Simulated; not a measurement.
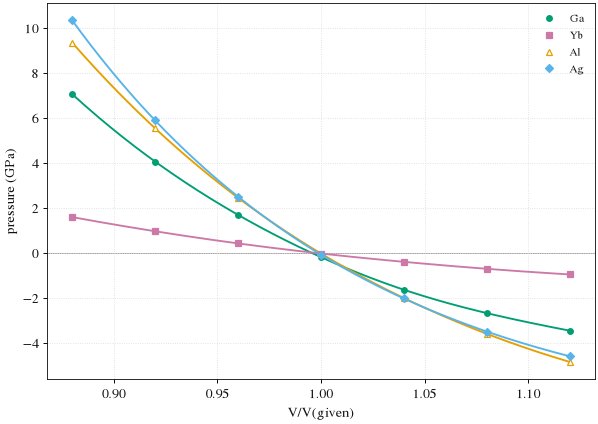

Pressure against V/V(given), with one curve for each element, for Ag, Al, Ga and Yb (all in space group Pm-3m (No. 221)).

Settings that differ: Ga: k mesh 13×13×13; Yb: k mesh 10×10×10; Al: k mesh 13×13×13; Ag: k mesh 18×18×18; V(given) differs: Ga 20.80 Å³/atom, Yb 42.26 Å³/atom, Al 20.46 Å³/atom, Ag 21.62 Å³/atom.

The fitted equilibrium volumes, smallest first, are Al 20.42, Ga 20.66, Ag 21.58, Yb 41.94 Å³/atom. The fitted bulk moduli, smallest first, are Yb 10.5, Ga 41.6, Al 55.6, Ag 56.6 GPa. For Ga, the pressure falls from 7.06 GPa at V/V(given) 0.88 to −3.46 GPa at 1.12, and changes sign near 1.00. For Yb, the pressure falls from 1.59 GPa at V/V(given) 0.88 to −0.96 GPa at 1.12, and changes sign near 1.00. For Al, the pressure falls from 9.35 GPa at V/V(given) 0.88 to −4.85 GPa at 1.12, and changes sign near 1.00.

Method: plane-wave DFT, scalar-relativistic PAW made under PBE with cores redone for the functional, no dispersion; the given relaxed cell is scaled uniformly, energy at zero smearing counts from the unscaled cell, pressure at the given Fermi-Dirac smearing is positive in compression. Level: revPBE, no spin polarisation.

```csv
setting,value
wave cutoff,420 eV
smearing width,0.1 eV
```

Input of one of the runs behind the figure:
```
crystal:
  lattice:
    - [2.6211799172, 0.0, 0.0]
    - [0.0, 2.6211799172, 0.0]
    - [0.0, 0.0, 2.6211799172]
  atoms:
    - { symbol: Al, position: [0.0, 0.0, 0.0] }
hamiltonian:
  xc: revpbe
  pseudopotentials:
    kind: paw
    paw:
      Al: "pseudopotentials/Al.paw"
basis:
  ecutwfc: 420
  fft_grid_basis: typed
kpoints:
  mp_grid: { grid: [13, 13, 13], shift: [0, 0, 0] }
magnetization:
  spin_polarized: false
scf:
  occupations: { method: fermi_dirac, width: 0.1 }
  lower_state_search: "off"
output:
  stress: true
```

Cost: 28 timed runs behind this (revPBE equation of state) took 0.52 to 2.6 s of wall time each (median 1.1 s), on 2 threads of Arm Neoverse V1 or Arm Neoverse V2 (where recorded). Some hosts were shared, so the times are rough. The program was a development build.
